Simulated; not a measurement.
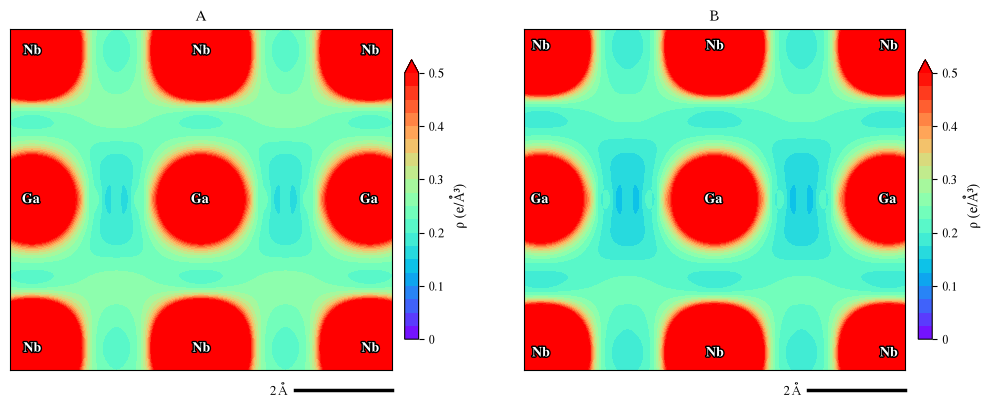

Nb$_{3}$Ga. The valence electron density of two cells that differ in size, on the (110) plane of each (indices in the axes of the calculation cell), at one length scale and on one colour scale: B has 17.9 Å³ an atom and A 16.3.

These are results of an electronic-structure code, DFT PBE, scalar-relativistic, plane waves, PAW, not measurements.

In a PAW calculation such maps are meaningful between the atoms, not at the nuclei.

The larger cell:

```
CELL_PARAMETERS angstrom
4.46666 0.00000 0.00000
0.00000 4.46666 0.00000
0.00000 0.00000 3.57964
ATOMIC_POSITIONS crystal
Nb 0.00000 0.50000 0.50000
Nb 0.50000 0.00000 0.50000
Nb 0.50000 0.50000 0.00000
Ga 0.00000 0.00000 0.00000
```

The smaller cell: a = 4.329 Å, b = 4.329 Å, c = 3.478 Å, α = 90.00°, β = 90.00°, γ = 90.00°.

**What changes from the larger cell to the smaller?**

From the larger cell to the smaller, one Nb–Ga contact goes from 3.16 to 3.06 Å, and the density at its midpoint from 0.19 to 0.22 e/Å³; the pressure goes from −4.6 to 11 GPa.

Of two timed runs behind this (PBE fixed-volume relaxation; inputs of 4 atoms), the shorter took 23 s of wall time and the longer 32 s, on one thread of Arm Neoverse V1. The hosts were shared, so the times are rough. The program was a development build.
